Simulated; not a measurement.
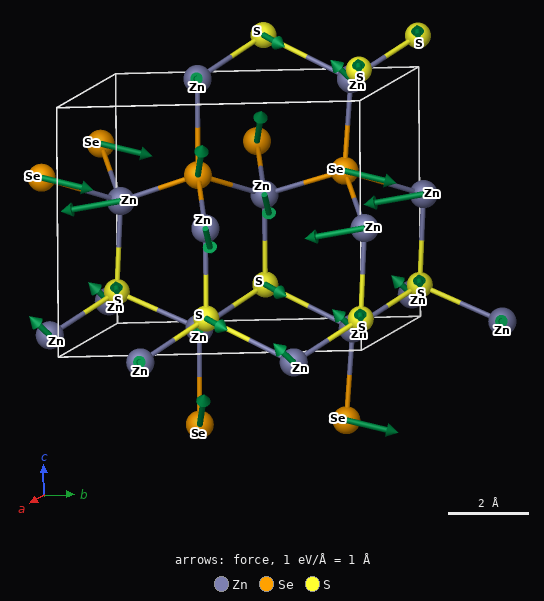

Starting geometry of crystalline Zn$_{2}$SeS (built on the Li2IBr-156 type type) with the computed forces as green arrows. The picture is a ball-and-stick view of the cell of the calculation, seen slightly off an axis.

Case: shaken.

All numbers below come from an electronic-structure code, DFT, PBEsol, plane waves, PAW.

The input:
```yaml
crystal:
  lattice:
    - [3.9101430853, -0.0312117097, 0.0373107534]
    - [-3.9642033522, 6.6345383374, -0.0963174595]
    - [0.0612934609, -0.055965562, 6.4973125606]
  atoms:
    - { symbol: Zn, position: [0.0213559681, 0.0177351392, 0.4921778938] }
    - { symbol: Zn, position: [0.3509754361, 0.3386524364, 0.0174604113] }
    - { symbol: Se, position: [0.3322413805, 0.3340937577, 0.6298076796] }
    - { symbol: S, position: [0.0134785909, 0.0011655279, 0.127430035] }
    - { symbol: Zn, position: [0.0223884114, 0.4924203396, 0.5049916509] }
    - { symbol: Zn, position: [0.3380837883, 0.8423875845, 0.0018532854] }
    - { symbol: Se, position: [0.3410852449, 0.8196401342, 0.6348047657] }
    - { symbol: S, position: [-0.0139199604, 0.4860313868, 0.1397648662] }
kpoints:
  mp_grid: { grid: [6, 6, 4] }
hamiltonian:
  xc: pbesol
scf:
  occupations: { method: fermi_dirac, width: 0.05 }
relax:
  f_tol: 0.01
  cell: {}
  max_steps: 120
```

Launched with:
```bash
dft run input.yaml --threads 2 --pin off --max-ram 2211MiB --backend cpu --events-out ev --progress --plain --runs-dir out
```

Question: What follows when this structure is relaxed?

Answer: It isn't relaxed: the largest force vector, on Zn1, is 1.58 eV/Å. The atoms end up moving mostly along the starting forces (cosine between the two patterns 0.85). The energy falls by 53.2 meV per atom in 4 accepted moves (5 points after the start). The largest force component goes from 1.5 to 0.0078 eV/Å. Pressure: 0.41 GPa at the start and 0.01 GPa at the end. The SCF was repeated once at an unchanged geometry on a basis and grid sized afresh for the cell, which shifted the energy by 0.1 meV per atom at most. The largest move relative to the cell is that of Zn6, 0.13 Å along [1 −2 3]. By element the largest moves are Zn 0.13 Å, S 0.12 Å, Se 0.10 Å. The drawn cell changes as follows: a 3.910 → 3.879 Å (−0.8 %), b 7.729 → 7.754 Å (+0.3 %), c 6.498 → 6.376 Å (−1.9 %), α 91.4° → 90.0°, β 88.9° → 90.0°, γ 121.3° → 120.0°; the volume changes by −1.0 %. Some distances before and after: Zn1–Se7 2.621 → 2.410 Å, Zn6–S8 2.533 → 2.352 Å, Zn1–Se3 2.258 → 2.410 Å, Se3–Zn5 2.292 → 2.410 Å. Among the angles between lasting bonds that change: Zn2–S8–Zn6 104.3° → 111.0°, Se7–Zn1–Se7 100.7° → 107.2°, Zn1–Se7–Zn1 100.7° → 107.2°. The space group (tolerance 0.01 Å) goes from P1 (No. 1) to P3m1 (No. 156). Cost: 2 min on 2 threads of Intel(R) Xeon(R) Platinum 8488C (Sapphire Rapids), with other jobs on the host, peak memory 0.83 GiB.
